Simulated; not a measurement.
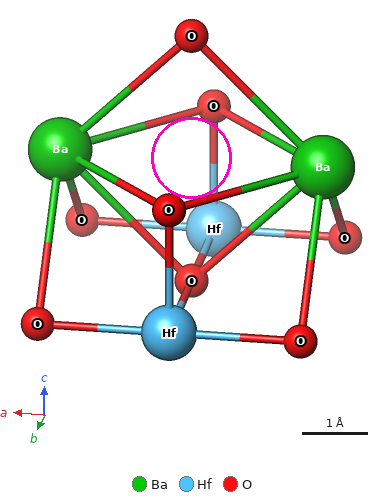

Perfect BaHfO₃. The picture is a ball-and-stick view of the atoms within 3.3 Å of one point, seen from a free direction.

These are results of DFT, PBEsol, PAW, plane waves, not measurements. (plane-wave cutoff 420 eV; k-point mesh 1 × 1 × 1; mesh shifted by (0.25, 0.25, 0.25); no spin polarisation) Fermi-Dirac smearing of 0.01 eV. The axes drawn are those of the host's conventional cell.

An extra oxygen atom is put between the host's atoms (an interstitial) at the ringed place, in charge state 0. The supercell has 40 sites, and the atoms are relaxed at the host's cell.

> Predict the relaxed surroundings of the defect.

The O atom starts at a place that has, in the undisturbed host, about 4 O at 2.07 to 2.08 Å, 2 Ba at 2.08 Å around it and ends with 1 O at 1.45 Å. Of the host's atoms, an oxygen atom moves furthest from its site, by 0.72 Å. The O atom itself moves about 1.34 Å from where it was put, the exact value depending on how a shift of the host is counted.

The relaxed defect, seen from the same direction:

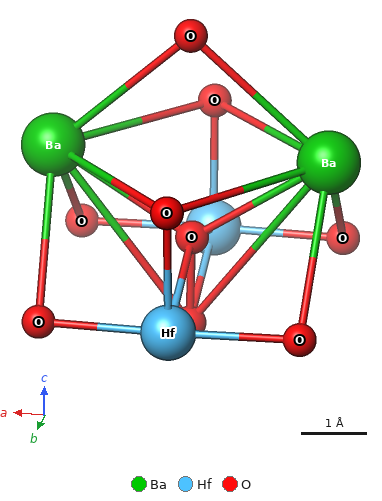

Limits of the set-up: the periodic images lie only 8.3 Å apart, so the values are limited by the cell's size.

Cost: the PBEsol relaxation behind this (41 atoms in its input) took 94 s on 8 threads of Intel Xeon 6975P-C. Command: `dft run in.yaml --threads 8 --pin off --max-ram 13300MiB --runs-dir r --events-out ev --progress --plain`. The machine was shared with other jobs. The program was a development build.
